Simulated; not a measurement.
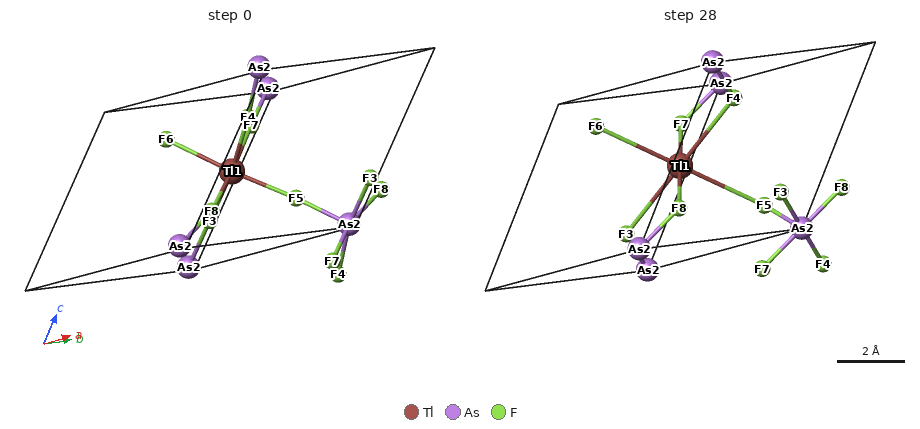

The structure of solid TlAsF6 (built on the MgZrF6-225 type type) before (left) and after (right) a relaxation, at one scale.

The picture is a ball-and-stick view of the cell of the calculation, reduced to other axes, seen from a free direction. Lengths and directions refer to the drawn axes.

Case: shaken.

These are results of DFT, PBEsol, plane waves, PAW, not measurements.

The input:
```yaml
crystal:
  lattice:
    - [0.0262839911, 4.110060849, 4.1434142545]
    - [4.134260519, 0.0021518225, 4.1675464232]
    - [4.1563227345, 4.1562552332, -0.0199103931]
  atoms:
    - { symbol: Tl, position: [0.4963392692, 0.5504101319, 0.4799350061] }
    - { symbol: As, position: [0.0267827033, -0.0151844657, 0.0203380825] }
    - { symbol: F, position: [0.7695181606, 0.2473086571, 0.2443250039] }
    - { symbol: F, position: [0.2416155784, 0.7644298062, 0.7604294576] }
    - { symbol: F, position: [0.2325611336, 0.7769724152, 0.2424892249] }
    - { symbol: F, position: [0.752161636, 0.2933576502, 0.754598701] }
    - { symbol: F, position: [0.2399323246, 0.2082986217, 0.7843595175] }
    - { symbol: F, position: [0.7378709705, 0.8093834698, 0.2251245286] }
kpoints:
  mp_grid: { grid: [4, 4, 4] }
hamiltonian:
  xc: pbesol
scf:
  occupations: { method: fermi_dirac, width: 0.05 }
relax:
  f_tol: 0.01
  cell: {}
  max_steps: 120
```

Command:
```bash
dft run input.yaml --threads 4 --pin off --max-ram 4608MiB --backend cpu --events-out ev --progress --plain --runs-dir out
```

Q: Summarise the run.

A: The atom that moves furthest relative to the cell is F4 (1.19 Å along [2 2 1]). By element the largest moves are F 1.19 Å, As 0.19 Å, Tl 0.17 Å. The drawn cell changes as follows: a 5.810 → 5.575 Å (−4.0 %), b 5.836 → 5.582 Å (−4.4 %), c 5.865 → 6.016 Å (+2.6 %), α 60.3° → 62.5°, β 60.7° → 62.4°, γ 60.5° → 60.2°; the volume changes by −3.5 %. Some distances before and after: Tl1–F4 2.054 → 2.891 Å, Tl1–F5 2.076 → 2.893 Å, Tl1–F8 2.086 → 2.889 Å, Tl1–F6 2.194 → 2.893 Å. New near contacts form, among them: As2–F6 (2.24 → 1.75 Å). Among the angles between lasting bonds that change: F7–As2–F8 166.7° → 180.0°, F3–As2–F4 170.7° → 180.0°, F5–As2–F8 99.1° → 90.0°. Within 0.06 Å the space group is P1 at the start and R-3 at the end; at a tighter tolerance it can be lower. Over 23 accepted moves (28 points after the start) the energy falls by 3.068 eV per cell of the calculation. Largest force component: 3.9 eV/Å at the start, 0.0011 eV/Å at the end. The pressure goes from 6.70 to −0.02 GPa. The line search rejected the trial step at point 11 of the run, counted from 0. At 4 points the geometry stayed and the basis and grid were re-selected for the new cell (energy shift of 3.9 meV per cell of the calculation at most each time).

Limits of the set-up: without a dispersion correction the spacing of layers or molecules that only dispersion holds together is unreliable.

Run time: the PBEsol relaxation behind this (8 atoms in its input) took 2.2 min (wall time) on 4 threads of Arm Neoverse V2, with a peak memory of 0.55 GiB. The host was shared, so the time is rough. The program was a development build.
